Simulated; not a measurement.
**Geometry relaxation of GaP (part 2 of 3)**

GaP (12 atoms in the cell); DFT PBEsol, scalar-relativistic, plane waves, PAW, no spin polarisation; cutoff 420 eV, 1×1×12 k-mesh, Gaussian smearing of 0.05 eV. It belongs to a series of runs on one base structure; here: (3,3) tube.

Geometry of the input (Å; fractional positions):
```
14.8000  0.0000  0.0000
0.0000  15.4000  0.0000
0.0000  0.0000  3.8580
Ga 0.6910  0.5668  0.5000
Ga 0.5353  0.6924  0.0000
Ga 0.3443  0.6256  0.5000
Ga 0.3090  0.4332  1.0000
Ga 0.4647  0.3076  0.5000
Ga 0.6557  0.3744  1.0000
P  0.6746  0.6408  0.0000
P  0.4604  0.7157  0.5000
P  0.2859  0.5749  0.0000
P  0.3254  0.3592  0.5000
P  0.5396  0.2843  0.0000
P  0.7141  0.4251  0.5000
```

### What the program printed, continued
```
SCF iter   1: F=—  HF=-26898.907480 eV  |F-HF|=—  |Δ(HF+E_count)|=         —  Δρ=1.79e-4  dr2=1.62e-4  ethr=1.48e-7  ⟨swp⟩=3.0  Hψ=2349  notcnv=0
preconditioner: auto → Resta (q_TF=auto, 1.931 Å⁻¹)  ε∞=2.0  [insulator: Δε(μ)=1.731 eV  Ē_g=13.207 eV  σ=0.050 eV  W_gap=1.00  n_scr=110 (ndim 8)  ℏωp=13.2 eV  f_vac=0.620  D(μ)=0.00/eV (n_scr^D=0)  ε∞_Penn≈2.0  vacuum switching on, ρ_ref=1.3e-2 e/Å³]
SCF iter   2: F=—  HF=-26898.907452 eV  |F-HF|=—  |Δ(HF+E_count)|=   2.81e-5  Δρ=8.52e-5  dr2=4.01e-5  ethr=1.48e-7  ⟨swp⟩=2.0  Hψ=546  notcnv=0
SCF iter   3: F=—  HF=-26898.907440 eV  |F-HF|=—  |Δ(HF+E_count)|=   1.18e-5  Δρ=2.88e-5  dr2=1.25e-5  ethr=3.71e-8  ⟨swp⟩=2.0  Hψ=599  notcnv=0
SCF iter   4: F=—  HF=-26898.907310 eV  |F-HF|=—  |Δ(HF+E_count)|=   1.30e-4  Δρ=5.38e-6  dr2=3.06e-7  ethr=1.16e-8  ⟨swp⟩=3.0  Hψ=840  notcnv=0
SCF iter   5: F=—  HF=-26898.907310 eV  |F-HF|=—  |Δ(HF+E_count)|=   1.25e-7  Δρ=2.56e-6  dr2=6.11e-8  ethr=2.84e-10  ⟨swp⟩=2.0  Hψ=840  notcnv=0
SCF iter   6: F=-26898.907310 eV  HF=-26898.907310 eV  |F-HF|=5.45e-9  |Δ(HF+E_count)|=   1.70e-9  Δρ=7.60e-7  dr2=1.17e-8  ethr=3.45e-11  ⟨swp⟩=12.4  Hψ=3624  notcnv=0
SCF 5 converged in 6 iterations: F = -26898.907310 eV  dr2 = 1.17e-8
relax step   5: F+E_penalty+E_count = -26898.90730980 eV  Δ(F+E_penalty+E_count) = -2.732e-4 eV  max|allowed force component| = 1.802e-2 eV/Å  Δτ_max = 0.0051 Å  P = -0.006 GPa  Ω = 859.126 Å³  energy of the carried Pulay correction = +1.434e-3 eV  fix = [a, b, alpha, beta, gamma]  reactions: a -0.002, b -0.000 GPa; gamma -0.000 GPa/rad  (6 SCF iters, dr2 threshold 3.72e-8 eV, accepted)
Initial wavefunctions: pseudopotential atomic-orbital guess (no wavefunctions were taken with the density)
iter 1 solved again at ethr=4.83e-7 eV; its pass at ethr=3.10e-3 eV (dr2=5.22e-4 eV) is discarded
SCF iter   1: F=—  HF=-26898.906200 eV  |F-HF|=—  |Δ(HF+E_count)|=         —  Δρ=1.61e-5  dr2=4.58e-7  ethr=4.83e-7  ⟨swp⟩=3.6  Hψ=3861  notcnv=0
eigensolver tolerance schedule: the retry pair's looser diagonalisation over-reported the residual by 1137.95 of it (diagonalisation noise at 0.22 of the residual, at the tolerance the schedule requests for it); recorded, not acted on — ethr = c·dr2/N_el stays at c = 1.0e-1
preconditioner: auto → Resta (q_TF=auto, 1.931 Å⁻¹)  ε∞=2.0  [insulator: Δε(μ)=1.733 eV  Ē_g=13.208 eV  σ=0.050 eV  W_gap=1.00  n_scr=110 (ndim 8)  ℏωp=13.2 eV  f_vac=0.620  D(μ)=0.00/eV (n_scr^D=0)  ε∞_Penn≈2.0  vacuum switching on, ρ_ref=1.3e-2 e/Å³]
SCF iter   2: F=—  HF=-26898.906061 eV  |F-HF|=—  |Δ(HF+E_count)|=   1.39e-4  Δρ=1.19e-5  dr2=4.25e-7  ethr=4.24e-10  ⟨swp⟩=3.0  Hψ=1216  notcnv=0
SCF iter   3: F=—  HF=-26898.906061 eV  |F-HF|=—  |Δ(HF+E_count)|=   2.08e-7  Δρ=2.34e-6  dr2=3.66e-8  ethr=3.94e-10  ⟨swp⟩=2.0  Hψ=820  notcnv=0
SCF iter   4: F=—  HF=-26898.906061 eV  |F-HF|=—  |Δ(HF+E_count)|=   2.83e-8  Δρ=4.67e-7  dr2=7.91e-9  ethr=3.39e-11  ⟨swp⟩=2.0  Hψ=840  notcnv=0
SCF iter   5: F=—  HF=-26898.906061 eV  |F-HF|=—  |Δ(HF+E_count)|=   1.19e-9  Δρ=2.01e-7  dr2=2.47e-10  ethr=7.33e-12  ⟨swp⟩=2.0  Hψ=547  notcnv=0
SCF iter   6: F=—  HF=-26898.906061 eV  |F-HF|=—  |Δ(HF+E_count)|=  1.96e-10  Δρ=9.60e-8  dr2=1.15e-10  ethr=1.00e-12  ⟨swp⟩=10.7  Hψ=2802  notcnv=0
SCF iter   7: F=-26898.906061 eV  HF=-26898.906061 eV  |F-HF|=1.82e-11  |Δ(HF+E_count)|=  2.18e-11  Δρ=5.12e-8  dr2=9.28e-12  ethr=1.00e-12  ⟨swp⟩=6.0  Hψ=2307  notcnv=0
SCF 6 converged in 7 iterations: F = -26898.906061 eV  dr2 = 9.28e-12
relax step   6: F+E_penalty+E_count = -26898.90606094 eV  Δ(F+E_penalty+E_count) = +1.249e-3 eV  max|allowed force component| = 1.796e-2 eV/Å  Δτ_max = 0.0000 Å  P = -0.007 GPa  Ω = 859.126 Å³  fix = [a, b, alpha, beta, gamma]  reactions: a -0.003, b -0.002 GPa; gamma -0.000 GPa/rad  stress off target by 1.74e-2 GPa on what of the cell is left free  SCF on the basis re-selected at this cell (its energy is not comparable with the rows above)  (7 SCF iters)
```

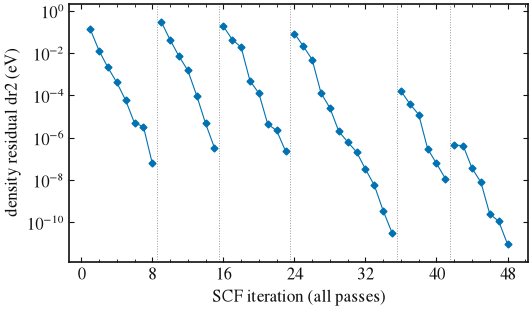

*Convergence of the self-consistent field: density residual dr2 against the SCF iteration. The dotted lines part the SCF passes of the relaxation: geometry steps, rejected trials and re-solves on a re-selected basis.*

The 6 passes take 6 to 12 iterations each, 48 in all.

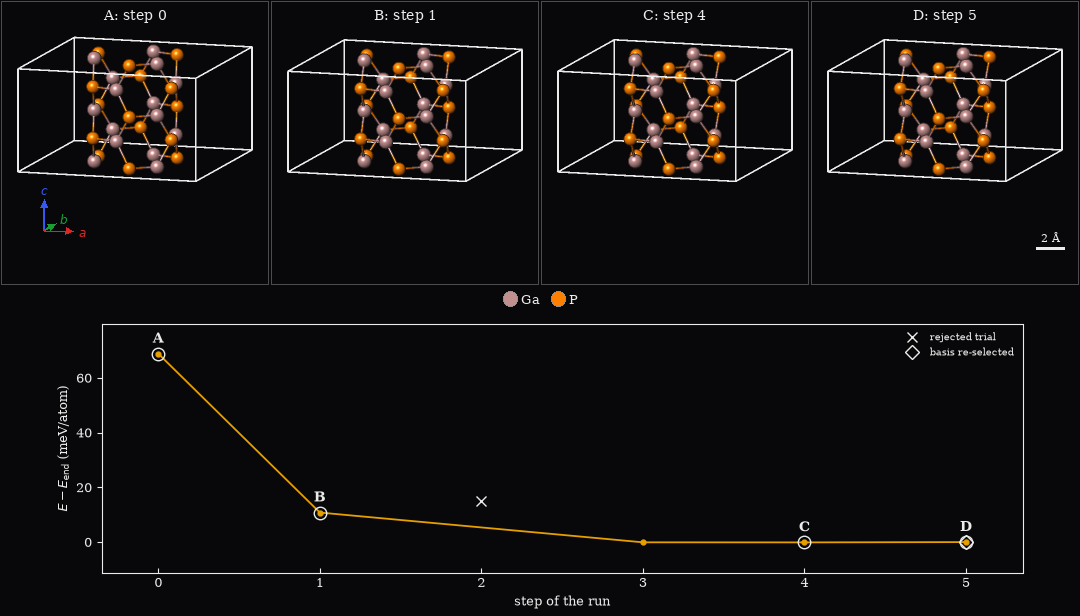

*Frames of the relaxation (ball-and-stick view of the 2 repeat of the cell, with the vacuum cut short, seen slightly off an axis) above the curves, on which the letters mark them (the first geometry is step 0 here and step 1 in the log).*

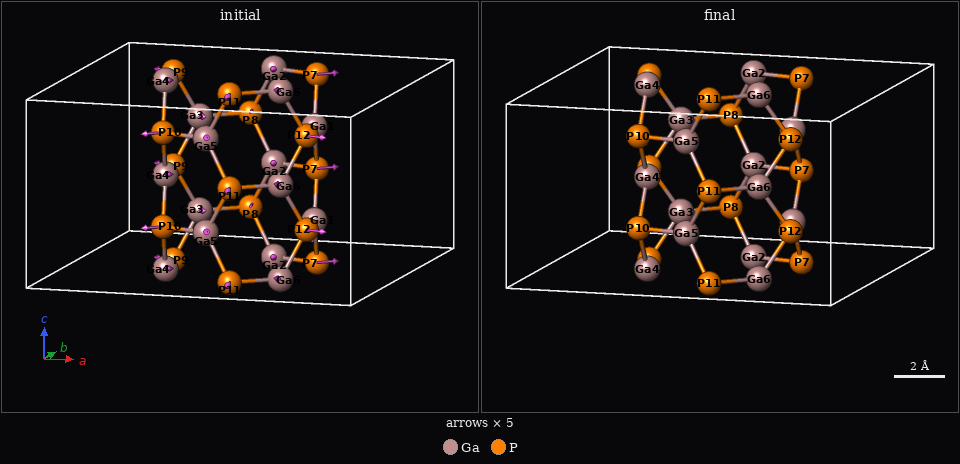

*Before (left) and after (right) the relaxation, at one scale (ball-and-stick view of the 2 repeat of the cell, with the vacuum cut short, seen slightly off an axis). The pink arrows give the displacements (without the part carried along by the change of the cell), magnified 5 times.*

Over 4 geometry steps the energy falls by 69.0 meV per atom. Largest force component: 1.1 eV/Å at the start, 0.018 eV/Å at the end. The line search rejected the trial step at point 2 (counted from 0) and went back. The largest moves relative to the cell, 0.20 Å, are those of P7, P8, P9, P10, P11 and P12. Largest moves by element: P 0.20 Å, Ga 0.08 Å. Along the periodic axis the drawn cell goes c 7.716 → 7.539 Å (−2.3 %). Among the contacts that change: Ga1–P12 2.209 → 2.277 Å, Ga1–P7 2.253 → 2.299 Å. Among the angles that change: P10–Ga4–P10 117.8° → 110.1°, Ga4–P10–Ga4 117.8° → 110.1°, Ga4–P10–Ga5 106.4° → 99.4°. A last SCF at the same geometry on a re-selected plane-wave basis shifts the energy by +0.1 meV per atom. (Atoms are counted from 1 in the order of the input.)

```
basis re-selected at this cell: Δ(F+E_penalty+E_count) = +1.249e-3 eV, ΔP = -0.002 GPa vs the last step (what re-selecting the basis moved, of the pressure what is left beyond the Pulay correction that the steps carried, after the strain that the cell walked since its last selection, with what the two solves' SCF thresholds leave and, on support functions, any second-order correction that the steps lacked; it is no measure of the basis error at this ecutwfc). This SCF's stress stands 1.74e-2 GPa from its target on what of the cell is left free (relax.cell.stress_tol is 3.00e-2 GPa) and its largest allowed force component is 1.80e-2 eV/Å (relax.f_tol is 2.00e-2 eV/Å): within both
WARN: The output density's exchange-correlation potential varies sharply where the density is thin. Do not read a vacuum level from v_tot or v_xc, or from such a field of the output density. On a cell that repeats whose density bears no net charge and no dipole along the vacuum's axis use v_es (v_loc + v_h of the components); under efield.dipole_correction with no amplitude use v_es + v_field, which holds any external_charges[].barrier, or the levels of the report's work_function block, which leave it out; under a non-zero efield.amplitude the vacuum is tilted and has no level; on a cell that repeats and bears such a dipole with no correction it is tilted too, and efield.dipole_correction with no amplitude gives each side of its ramp a level where efield: is served; in a cell that repeats whose density bears a net charge (total_charge, or a fill off its count) it is curved and has none; of a slab under crystal.periodic whose density bears no net charge use v_es, which has a level on each side, short of where the two are joined; of another it falls or rises all the way out and has none; of a slab beside external_charges read slab_vacuum_level instead, which it has where they leave it neutral. The grid or the basis barely resolves most such structure, and the values can differ between equally converged runs; as a rule a tighter scf.convergence.dr2_threshold does not remove it. Where the density itself ripples (under the LDA too) a higher basis.ecutwfc lessens it. The files hold the spikes' plane waves up to the density's cutoff. Files: v_tot_of_output_density and the like, and their columns of v_z.tsv (output.write_potential); v_xc_of_output_density and the like, and their columns of v_comp_z.tsv (output.write_potential_components). Measured: with its Gaussian average of σ = 0.25 Å subtracted twice, the exchange-correlation potential is over 0.1 eV at 7558 of the grid points where the equally averaged density (valence and model cores) is under 1e-3 e/Å³, and 1.08 eV at the most among them, at an averaged density of 2.7e-5 e/Å³. The input density's (outcome.potential() and, of a run that writes arrays, v_tot and v_xc) is over 0.1 eV, so measured, at 7558 points of its own thin density, 1.08 eV at the most. See output.write_potential in the manual, Limitations
SCF converged after 7 iterations
Free energy (F): -26898.906061 eV
Harris-Foulkes:  -26898.906061 eV  (|F-HF|=1.82e-11)
Internal energy: -26898.906061 eV  (E = F + TS)
E sigma→0 (E₀):  -26898.906061 eV
Fermi energy:    -1.074437 eV
--- Per-component energies (eV) ---
  E_band       = -1290.161704
  E_kinetic    = 1105.963899
  E_local      = -39836.328540  (includes V_loc(G=0)·N_el)
  E_nonlocal   = 2756.202362
  E_hartree    = 18943.814141
  E_xc         = -771.330912
  E_vxc        = -704.185164  (∫ρ·V_xc dr)
  E_paw        = -15013.905138  (= ΣΔE_a)
  E_vpaw       = -2499.441975  (= ΣTr[D̂ρ^β])
  E_aug_tail   = -0.000702  (compensation charges beyond the density's cutoff)
  E_ewald      = 5911.224385
  E_core_change = 5.454443  (= ΣΔE_core)
  E_smearing   = -0.000000  (= −TS)
  E_closure    = -0.000000  (closes the sum)
  Σ components = -26898.906061   (vs F -26898.906061, Δ=0.00e0)
--- Forces (eV/Å), atoms counted from 1 ---
  atom   1  Ga    -0.00303655     0.01796369     0.00000000
  atom   2  Ga    -0.01614317     0.00595002     0.00000000
  atom   3  Ga    -0.01327636    -0.01087861     0.00000000
  atom   4  Ga     0.00303655    -0.01796369    -0.00000000
  atom   5  Ga     0.01614317    -0.00595002    -0.00000000
  atom   6  Ga     0.01327636     0.01087861    -0.00000000
  atom   7  P      0.00695811    -0.01311278    -0.00000000
  atom   8  P      0.01409125    -0.00075790    -0.00000000
  atom   9  P      0.00756344     0.01255591    -0.00000000
  atom  10  P     -0.00695811     0.01311278     0.00000000
  atom  11  P     -0.01409125     0.00075790     0.00000000
  atom  12  P     -0.00756344    -0.01255591     0.00000000
  max |Σ_I F_I| component: 3.47e-18 eV/Å
--- Stress (GPa, compression-positive) ---
       -0.002841       0.000158       0.000000
        0.000158      -0.001647       0.000000
        0.000000       0.000000      -0.017358
  P = ⅓ Tr σ = -0.0073 GPa (-0.073 kbar)
--- Band table (eV; the first three rows and the last of 7) ---
  k-point 0: bands = ["-16.5418", "-16.5140", "-16.5137", "-16.4639", "-16.4637", "-16.4404", "-16.3684", "-16.3625", "-16.3622", "-16.3568", "-16.3550", "-16.3500", "-16.3498", "-16.3406", "-16.3404", "-16.3401", "-16.3372", "-16.3370", "-16.3365", "-16.3338", "-16.3336", "-16.3085", "-16.3063", "-16.3062", "-16.2994", "-16.2992", "-16.2812", "-16.2754", "-16.2751", "-16.2532", "-13.1422", "-12.8219", "-12.8215", "-12.0302", "-12.0297", "-11.4592", "-7.6950", "-6.7472", "-6.7461", "-5.5297", "-5.3981", "-5.3972", "-3.6035", "-3.6026", "-3.5508", "-3.2151", "-3.2147", "-3.1497", "-3.1467", "-2.5618", "-2.5213", "-2.4324", "-2.4317", "-1.9409", "-0.2080", "0.1005", "0.5064", "0.5193", "0.5209", "1.0683", "1.0704", "1.5120", "1.5137", "1.8387", "2.2343", "2.2648"]
  k-point 1: bands = ["-16.5386", "-16.5123", "-16.5121", "-16.4619", "-16.4618", "-16.4358", "-16.3718", "-16.3643", "-16.3641", "-16.3600", "-16.3550", "-16.3548", "-16.3546", "-16.3383", "-16.3382", "-16.3373", "-16.3372", "-16.3360", "-16.3359", "-16.3337", "-16.3335", "-16.3121", "-16.3119", "-16.3106", "-16.2931", "-16.2929", "-16.2792", "-16.2744", "-16.2742", "-16.2549", "-13.0838", "-12.7643", "-12.7639", "-11.9766", "-11.9761", "-11.4114", "-7.6779", "-6.7580", "-6.7569", "-5.4946", "-5.4140", "-5.4132", "-3.9567", "-3.6679", "-3.6672", "-3.6118", "-3.6114", "-3.0899", "-3.0869", "-2.7378", "-2.7165", "-2.7160", "-2.4914", "-2.3371", "-0.0692", "0.4604", "0.7278", "0.8941", "0.9009", "1.2330", "1.2340", "1.6144", "1.6188", "2.0449", "2.3615", "2.3819"]
```

Run time: the PBEsol cell relaxation behind this (12 atoms in its input) needed 41 s (wall time) on 4 threads of Intel Xeon 6975P-C (Granite Rapids), with a peak memory of 1.9 GiB. The command was `dft run input.yaml --threads 4 --pin off --max-ram 11264MiB --backend cpu --events-out ev --progress --plain --runs-dir out`. The host was shared, and the program was a development build.
